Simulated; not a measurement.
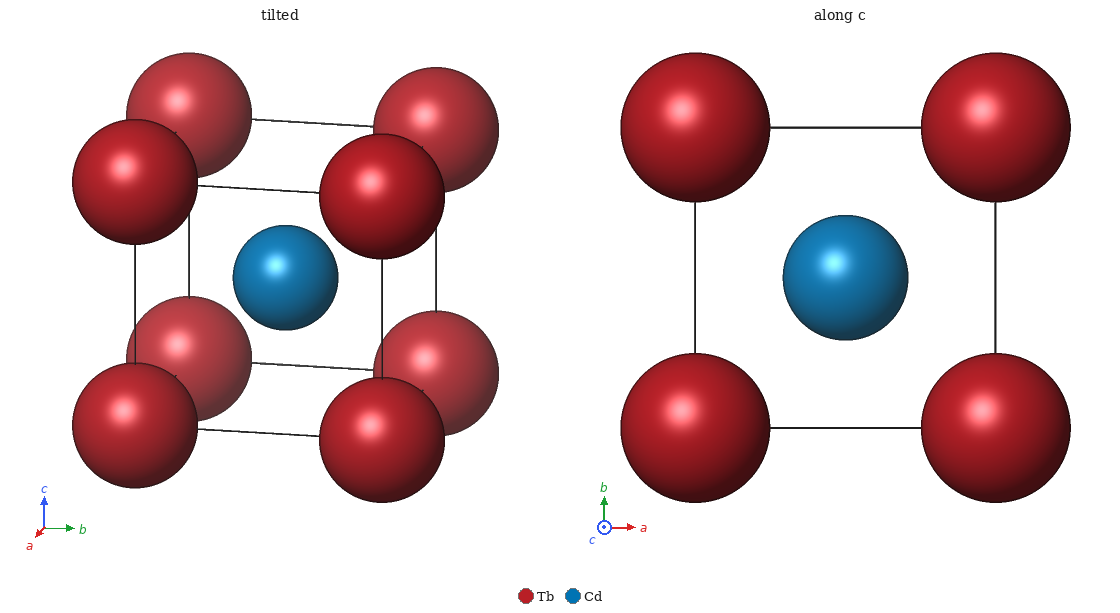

The figure gives a spheres-only picture of the atoms, viewed slightly off an axis and along the c axis. Atoms at the boundary of the conventional unit cell (the box) are drawn once for each face, edge or corner they touch.

Read off the composition.

TbCd. The cell holds 1 Tb, 1 Cd, counting shared atoms by their share.

Which Bravais lattice does it have?

Primitive cubic.

What space-group symmetry does the structure have?

Pm-3m (No. 221), with Tb on 1a and Cd on 1b.

Give the prototype.

Caesium chloride (CsCl, B2) type.

The initial geometry was a structure type known for this compound. Earlier steps of the study, as a rule a relaxation of our own, may have changed the cell and positions, so they can lie some per cent off the listed ones. It went into a calculation with the program.

At this level of theory the run's own cell isn't at rest (stretched, at -5 GPa), so its distances can differ from those at equilibrium, the more so the softer the solid.

The LDA+U single point with spin-orbit coupling behind this (2 atoms in its input) took 79 s on 4 threads of Arm Neoverse V1, with a peak memory of 1 GiB. The host was shared, so the time is rough. The program was a development build.
